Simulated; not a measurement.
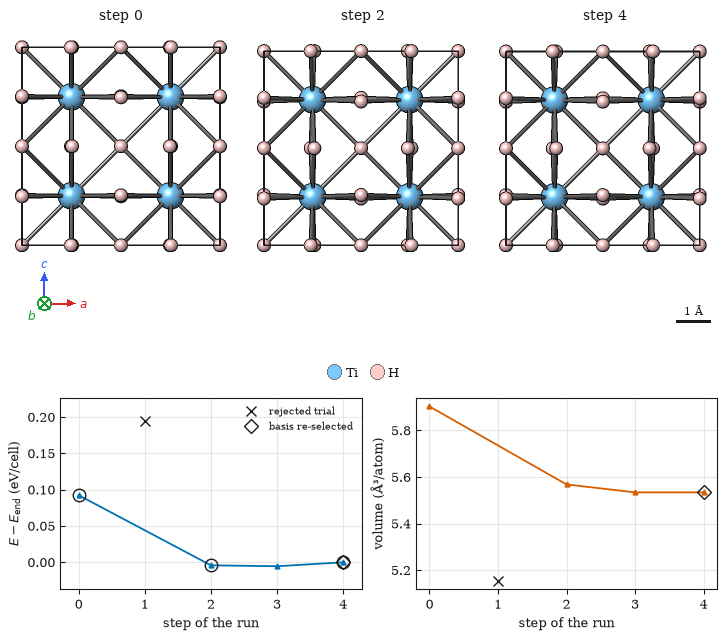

Frames of a relaxation of a crystal of Ti$_{2}$H$_{7}$ (a generated structure, set up in Fm-3m) (coarse preliminary run), marked on the history of the run. The picture is a ball-and-stick view of the conventional cell (4 times the calculation's cell), seen along the b axis. Lengths and directions refer to the drawn axes.

Level of theory: DFT PBE, scalar-relativistic, plane waves, PAW.

The input:
```yaml
crystal:
  lattice:
    - [0.0, 2.98377866, 2.98377866]
    - [2.98377866, 0.0, 2.98377866]
    - [2.98377866, 2.98377866, 0.0]
  atoms:
    - { symbol: Ti, position: [0.25, 0.25, 0.25] }
    - { symbol: Ti, position: [0.75, 0.75, 0.75] }
    - { symbol: H, position: [0.24732002, 0.75267998, 0.75267998] }
    - { symbol: H, position: [0.75267998, 0.24732002, 0.24732002] }
    - { symbol: H, position: [0.75267998, 0.24732002, 0.75267998] }
    - { symbol: H, position: [0.24732002, 0.75267998, 0.24732002] }
    - { symbol: H, position: [0.75267998, 0.75267998, 0.24732002] }
    - { symbol: H, position: [0.24732002, 0.24732002, 0.75267998] }
    - { symbol: H, position: [0.5, 0.5, 0.5] }
basis:
  ecutwfc: 420
kpoints:
  mp_grid: { grid: [6, 6, 6] }
hamiltonian:
  xc: pbe
scf:
  occupations: { method: gaussian, width: 0.1 }
  lower_state_search: "off"
output:
  forces: true
  stress: true
  eigenvalues: true
relax:
  adjacent_minimum: "off"
  f_tol: 0.04
  max_steps: 70
  cell: { stress_tol: 0.4 }
```

Run as
```bash
dft run input.yaml --threads 1 --pin off --max-ram 2048MiB --backend cpu --events-out ev --progress --plain --runs-dir out
```

> What happens along the run?

The energy falls by 92.4 meV per cell of the calculation in 2 accepted moves (4 points after the start). Largest force component: 0.1 eV/Å at the start, 0.0033 eV/Å at the end. The pressure goes from −7.48 to 0.06 GPa. The line search rejected the trial step at point 1 of the run, counted from 0. The SCF was repeated once at an unchanged geometry on a basis and grid sized afresh for the cell, which shifted the energy by 5.4 meV per cell of the calculation at most. The largest moves relative to the cell, 0.036 Å, are those of H3, H4, H5, H6, H7 and H8. H5 goes along +b. Ti stays in place. The volume changes by −6.2 %, with a = b = c 5.968 → 5.841 Å (−2.1 %). Among the contacts that change: Ti1–Ti2 2.984 → 2.920 Å, Ti1–H9 2.584 → 2.529 Å, Ti1–H3 2.110 → 2.066 Å. Bond angles that change, for instance: Ti1–H7–Ti1 179.1° → 177.1°. The space group stays Fm-3m (No. 225). Cost: 3.6 s on 1 thread of Intel(R) Xeon(R) 6975P-C (Granite Rapids) (shared host), peak memory 0.35 GiB. Energy changes below include the shifts from bases selected anew. From step 0 to 2: H atoms move most (0.04 Å), volume −5.7 %, energy −96.5 meV per cell of the calculation. From step 2 to 4: volume −0.6 %, energy +4.1 meV per cell of the calculation.
